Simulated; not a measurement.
System: GdBPd$_{3}$, space group Pm-3m, 5 atoms in the cell. Starting structure of the relaxation:

```cif
data_structure
_symmetry_space_group_name_H-M 'Pm-3m'
_symmetry_Int_Tables_number 221
_cell_length_a 4.1598
_cell_length_b 4.1598
_cell_length_c 4.1598
_cell_angle_alpha 90.000
_cell_angle_beta 90.000
_cell_angle_gamma 90.000
_cell_volume 71.98
loop_
_atom_site_label
_atom_site_type_symbol
_atom_site_symmetry_multiplicity
_atom_site_Wyckoff_symbol
_atom_site_fract_x
_atom_site_fract_y
_atom_site_fract_z
_atom_site_occupancy
Gd1 Gd 1 a 0.00000 0.00000 0.00000 1
Pd1 Pd 3 c 0.00000 0.50000 0.50000 1
B1 B 1 b 0.50000 0.50000 0.50000 1
```

Method: DFT PBE, scalar-relativistic, plane waves, PAW, spin-polarised, 6×6×6 k mesh, Gaussian smearing of 0.1 eV.

How will the Gd f shell be filled?

Counting eigenvalues over 0.6 as filled, Gd has 7 filled f states (f⁷), 7 up and 0 down; the eigenvalues sum to 7.2. The small eigenvalues come from mixing with neighbours' orbitals.

The run may have settled in a state above the lowest, so this need not be the ground state. The k mesh is coarse for this system. Spin-orbit coupling is left out, which matters for Gd. Open shells can settle in several states, and this one need not be the lowest.

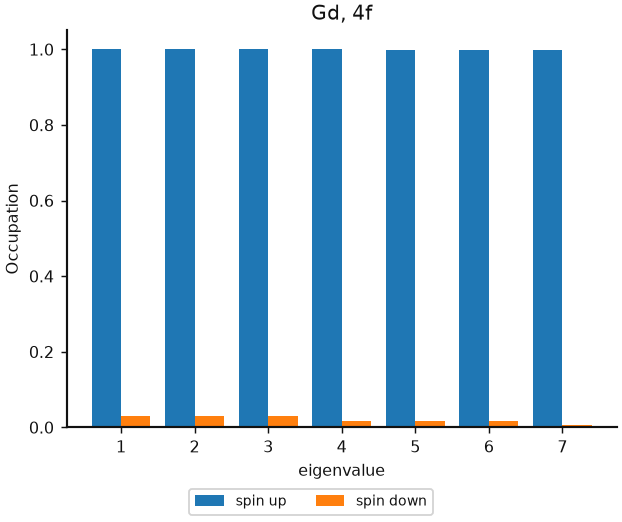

Eigenvalues of the local occupation matrix of the f shell (Löwdin-orthogonalised atomic projectors).

The PBE cell relaxation behind this (5 atoms in its input) needed 9.5 s of wall time on 8 threads of Arm Neoverse V1, with a peak memory of 0.59 GiB. Command: `dft run input.yaml --threads 8 --pin off --max-ram 14336MiB --backend cpu --events-out ev --progress --plain --runs-dir out`. The host was shared, and the program was a development build.
